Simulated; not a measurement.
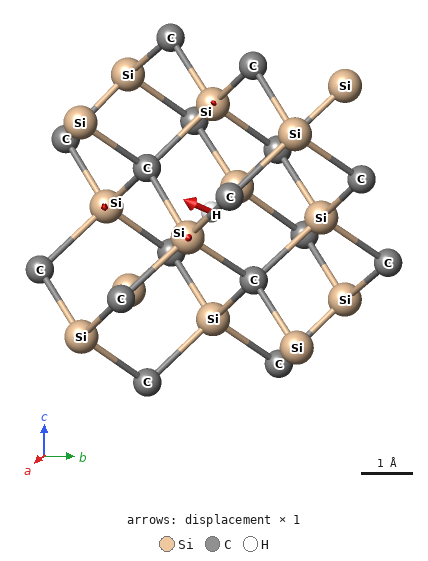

A relaxation of a defect cell of composition Si$_{32}$C$_{32}$H (cell charge +2). The starting structure is drawn; red arrows show the displacements, at their true length.

Style: ball-and-stick. Shown: the atoms within 4.2 Å of the atom that moves most (axes of the cell of the calculation (origin shifted)), slightly off an axis.

Computed with DFT, PBEsol, PAW, plane waves. Settings: plane-wave cutoff 420 eV; k-point mesh 1 × 1 × 1; mesh shifted by (0.25, 0.25, 0.25); collinear spin; atoms relaxed in a fixed cell; force threshold 0.03 eV/Å; at most 80 steps.

> What happened in the run?

The H atom moves most: 0.68 Å along [2 −3 2]. Largest moves by element: H 0.68 Å, Si 0.13 Å, C 0.08 Å. The cell doesn't change. Near-neighbour distances that change, for instance: C–H 1.864 → 1.132 Å, C–Si 1.880 → 1.966 Å, C–Si 1.923 → 2.007 Å, C–Si 1.924 → 1.853 Å. New near contacts form, among them: C–H (1.86 → 1.13 Å). Bond angles that change, for instance: C–Si–C 109.9° → 102.3°, C–Si–C 110.9° → 103.6°, C–Si–C 109.5° → 114.8°. Over 12 accepted moves (13 points after the start) the energy falls by 2.082 eV per cell of the calculation. Largest force component: 2.1 eV/Å at the start, 0.025 eV/Å at the end. The line search rejected the trial step at point 7 of the run, counted from 0. The run took 97 s on 7 threads of Arm Neoverse-V2, peak memory 1.8 GiB.

Limits of the set-up: the cell is charged, on a uniform background, and energies carry no finite-size correction.
